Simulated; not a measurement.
Al$_{2}$GaN$_{3}$

```xyz
12
Lattice="3.1165 0.0000 0.0000 0.0000 9.3465 0.0000 0.0000 0.0000 4.4023" Properties=species:S:1:pos:R:3 pbc="T T T"
Al    0.0000    1.5660    1.1085
Al    1.5582    6.2393    3.3096
Al    0.0000    7.7805    1.1085
Al    1.5582    3.1073    3.3096
Ga    0.0000    4.6733    1.1056
Ga    1.5582    0.0000    3.3067
N     1.5582    7.7507    2.1791
N     0.0000    3.0774    4.3803
N     1.5582    1.5958    2.1791
N     0.0000    6.2691    4.3803
N     0.0000    0.0000    0.0629
N     1.5582    4.6733    2.2640
```

Space group Imm2; a cell that goes back to a database of computed crystals (as listed there, or changed since), not necessarily the ambient phase; started from the Cu2GeS3-44 prototype, which need not be the ambient phase.

All numbers below come from DFT, r2SCAN+rVV10, plane waves, PAW.

The density is the valence pseudo-density of a PAW calculation; it isn't the true density close to the nuclei.

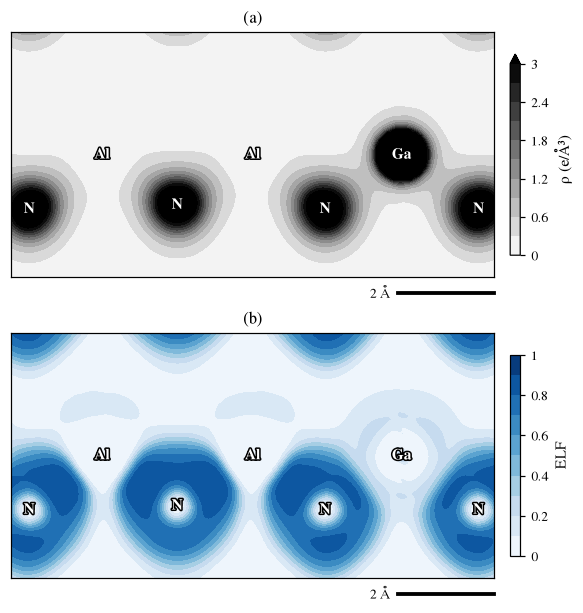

Figure 1. (a) valence electron density; (b) electron localisation function on the (100) plane of the conventional cell.

Describe what can be read from this map.

Answer.
- Atoms in the plane: Al, Ga and N.
- Al–N (1.89 Å): ρ is about 0.7 e/Å³ halfway; the ELF peaks at about 0.90 between the atoms, as expected for a polar covalent bond.
- Ga–N (1.95 Å): the density is about 0.73 e/Å³ at the midpoint; the ELF peaks at about 0.85 in the valence shell of N, 0.7 Å from its nucleus, and is about 0.45 at the midpoint.
- Between the atoms the lowest density in this plane is 0.03 e/Å³.

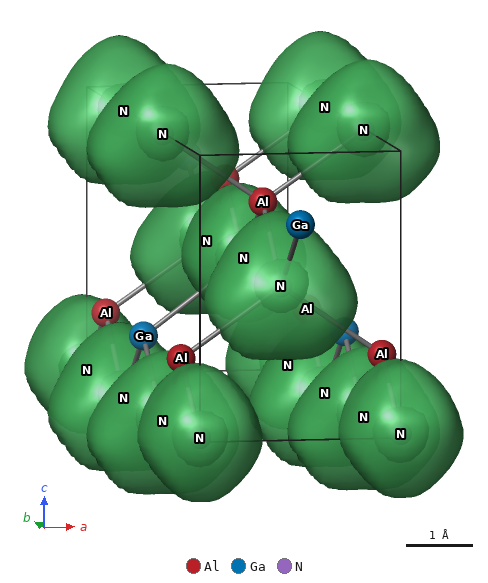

Figure 2. Isosurface of the ELF at 0.65 (green), seen slightly off an axis. Core shells and regions of very low density are left out. Sticks mark near contacts.

What do the ELF domains correspond to?

Answer. The ELF exceeds this value in six regions on N in which the atom's valence shell and bonds are merged, counted in one cell of 12 atoms. Regions shared between cells count once. Along the contacts the grid gives the following. Al–N (1.88 Å): the ELF peaks at about 0.90 between the atoms; a shared but strongly polarised pair. Ga–N (1.94 Å): the ELF peaks at about 0.85 in the valence shell of N, 0.7 Å from its nucleus, and is about 0.45 at the midpoint.

Does the calculation make it a metal, or give it a gap?

Answer. It is gapped, with a Kohn–Sham gap of 3.8 eV on the k-point mesh, an upper bound to the gap of this method.

Timing: the r2SCAN+rVV10 single point behind this (6 atoms in its input) took 60 s of wall time on 2 threads of Arm Neoverse V2, with a peak memory of 0.79 GiB. Command: `dft run input.yaml --threads 2 --pin off --max-ram 2211MiB --backend cpu --events-out ev --progress --plain --runs-dir out`. The host was shared, so the time is rough. The program was a development build.
